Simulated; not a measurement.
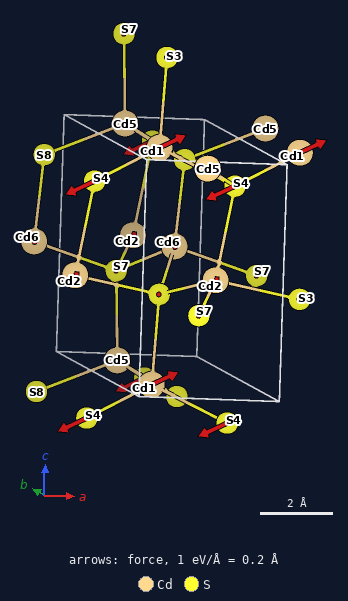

Starting geometry of a crystal of CdS (built on the wurtzite type) with the computed forces as red arrows. The picture is a ball-and-stick view of the cell of the calculation, seen from a free direction.

Case: shaken.

Theory: DFT, PBEsol, plane waves, PAW.

Input
```yaml
crystal:
  lattice:
    - [4.0783460901, -0.0377578816, 0.0688722054]
    - [-4.1437446595, 7.1896694806, 0.0022216316]
    - [0.1120739004, 0.0667931343, 6.7506053798]
  atoms:
    - { symbol: Cd, position: [0.2847035117, 0.3278829969, -0.0057569911] }
    - { symbol: Cd, position: [0.60678213, 0.1483685846, 0.4750855456] }
    - { symbol: S, position: [0.3172722839, 0.3288553983, 0.3757046816] }
    - { symbol: S, position: [0.7358566466, 0.1699372406, 0.871400419] }
    - { symbol: Cd, position: [0.3413661928, 0.8423017333, -0.0004774448] }
    - { symbol: Cd, position: [0.6158631663, 0.6651782047, 0.5200208147] }
    - { symbol: S, position: [0.2996174916, 0.8196140281, 0.3821714246] }
    - { symbol: S, position: [0.6721295609, 0.672305746, 0.8863728921] }
kpoints:
  mp_grid: { grid: [6, 6, 4] }
hamiltonian:
  xc: pbesol
scf:
  occupations: { method: fermi_dirac, width: 0.05 }
relax:
  f_tol: 0.01
  cell: {}
  max_steps: 120
```

Run as
```bash
dft run input.yaml --threads 2 --pin off --max-ram 2211MiB --backend cpu --events-out ev --progress --plain --runs-dir out
```

What follows when this structure is relaxed?

Answer. It isn't relaxed: the largest force vector, on S4, is 4.77 eV/Å. The final displacements follow the starting forces only in part (cosine between the two patterns 0.64). The energy falls by 116 meV per atom in 3 accepted moves (4 points after the start). The largest force component goes from 3.9 to 0.004 eV/Å. The pressure goes from 2.14 to −0.02 GPa. At 1 point the geometry stayed and the basis and grid were re-selected for the new cell (energy shift of less than 0.05 meV per atom at most each time). S4 moves most relative to the cell: 0.33 Å roughly along −a. Largest moves by element: S 0.33 Å, Cd 0.23 Å. The volume changes by +0.5 %, with a 4.079 → 4.125 Å (+1.1 %), b 8.298 → 8.245 Å (−0.6 %), c 6.752 → 6.711 Å (−0.6 %), β 88.1° → 90.0°, γ 120.5° → 120.0°. Among the contacts that change: Cd1–S4 2.137 → 2.521 Å, Cd1–S4 (another image) 2.853 → 2.522 Å, Cd2–S4 2.733 → 2.527 Å, S3–Cd6 2.618 → 2.521 Å. Bond angles that change, for instance: S3–Cd2–S4 93.4° → 109.1°, Cd1–S4–Cd2 124.4° → 109.3°, Cd1–S4–Cd2 98.5° → 109.2°. The space group (tolerance 0.01 Å) goes from P1 (No. 1) to P6_3mc (No. 186). Cost: 65 s on 2 threads of Intel(R) Xeon(R) 6975P-C (Granite Rapids) (shared host), peak memory 0.96 GiB.
